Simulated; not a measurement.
System: MoS2, space group R3m, 3 atoms in the primitive cell, relaxed with r2SCAN+rVV10; a = 3.175 Å, c = 18.582 Å (hexagonal axes). Starting point: PBE, norm-conserving set, no spin polarisation, no spin-orbit coupling, 6×6×6 k mesh, 1088 eV cutoff, fixed occupations. Many-body step: G0W0 with empty bands 296, screening cutoff 180 eV and frequency treatment contour deformation.

In PBE the smallest gap over these k points is 0.96 eV, with direct gaps of 2.11 eV at Z, 2.45 eV at (0.00, 0.17, −0.17) and 2.81 eV at F.

Question: What does G0W0 give?

Answer: Over the k points that were corrected, the smallest gap goes from 0.96 eV in PBE (Z to (0.00, 0.17, −0.17)) to 1.32 eV in G0W0 (Z to (0.00, 0.17, −0.17)), a change of +0.36 eV (+38 %). Counted from the valence top, the lowest empty level moves by +0.44 eV at Z, +0.36 eV at (0.00, 0.17, −0.17) and +0.57 eV at F; over the 17 points that were corrected the shifts run from +0.36 to +0.57 eV: a spread of 0.21 eV on a mean of 0.44 eV, so one scissor shift doesn't describe this level. Only two empty levels a point were corrected, so a higher one could drop under them. The top filled level also moves against the valence top, by −0.14 eV at (0.00, 0.00, 0.17). The quasiparticle weight (renormalisation factor) lies between 0.72 and 0.74 for the top filled and first empty levels.

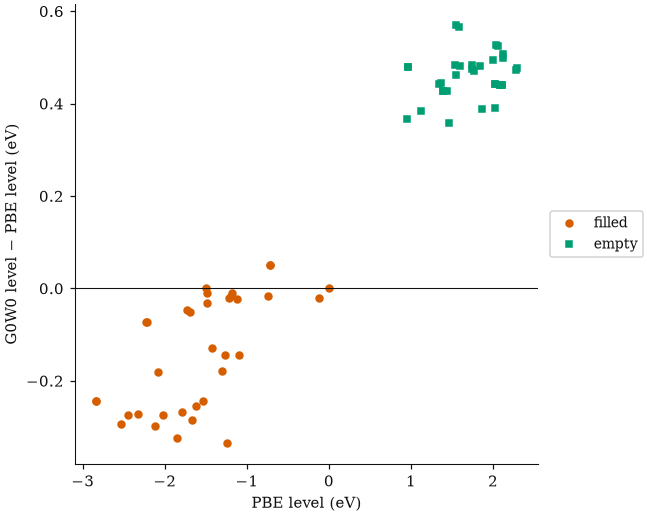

Change of each level from PBE to G0W0 against its PBE energy, both sets counted from their own valence top.

| k point | PBE direct gap (eV) | G0W0 direct gap (eV) |
| --- | --- | --- |
| Z | 2.11 | 2.55 |
| (0.00, 0.17, −0.17) | 2.45 | 2.84 |
| F | 2.81 | 3.53 |

Spin-orbit coupling is left out, which matters for Mo. The k mesh is thin for GW. Bands, cutoffs and mesh are finite, so these values aren't at the basis limit.

The run behind this (3 atoms in its input) took 97 s (wall time) on one NVIDIA H100 GPU, with 2 threads of AMD EPYC 7R13 (Zen 3). The host was shared, and the program was a development build.
